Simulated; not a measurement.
System: zincblende MgO, space group F-43m, 2 atoms in the primitive cell, relaxed with r2SCAN; unstrained, cubic a = 4.564 Å. All lengths are scaled by the strain listed; symmetry fixes the atoms. Points keep the names and reduced coordinates of the unstrained primitive cell. r2SCAN, built-in PAW set, no spin polarisation, no spin-orbit coupling, 10×10×10 k mesh, 500 eV cutoff, fixed occupations.

At 0 % the direct gaps are 4.34 eV (Γ), 7.70 eV (X) and 8.74 eV (U).

> How does each gap move from −4 % to +5.98 %?

Γ falls by 1.73 eV, X falls by 0.94 eV and U falls by 1.15 eV. Straight lines through the points have slopes of −174 at Γ, −94 at X and −116 at U (meV for each 1 % of strain). The points bend away from straight lines by up to 0.04 eV, so these are means over the range.

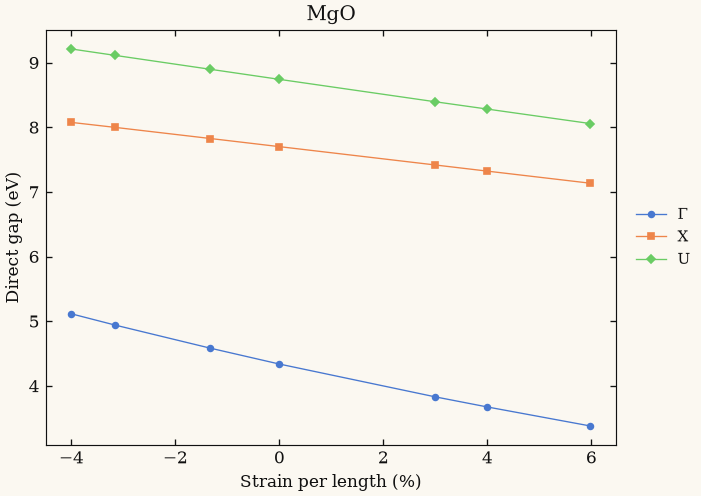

Direct gap at each named k point. The names follow the standardised cell of this lattice; in reduced coordinates of the cell that was run, X is (−0.5, −0.5, 0) and U is (−0.375, −0.375, 0.25).

| strain | Γ (eV) | X (eV) | U (eV) |
| --- | --- | --- | --- |
| −4 % | 5.11 | 8.07 | 9.21 |
| −3.16 % | 4.94 | 8.00 | 9.11 |
| −1.33 % | 4.58 | 7.83 | 8.90 |
| 0 % | 4.34 | 7.70 | 8.74 |
| +3 % | 3.83 | 7.42 | 8.39 |
| +4 % | 3.67 | 7.32 | 8.28 |
| +5.98 % | 3.38 | 7.13 | 8.06 |

The PAW data sets were made with another functional. LDA, GGA and most meta-GGA functionals understate gaps. The usual form of MgO is rocksalt.

Timing: 7 timed runs behind this (r2SCAN single point; inputs of 2 atoms) needed 1.4 to 3.8 s of wall time each (median 2.6 s), on 2 to 4 threads (processor not recorded). The program was a development build.
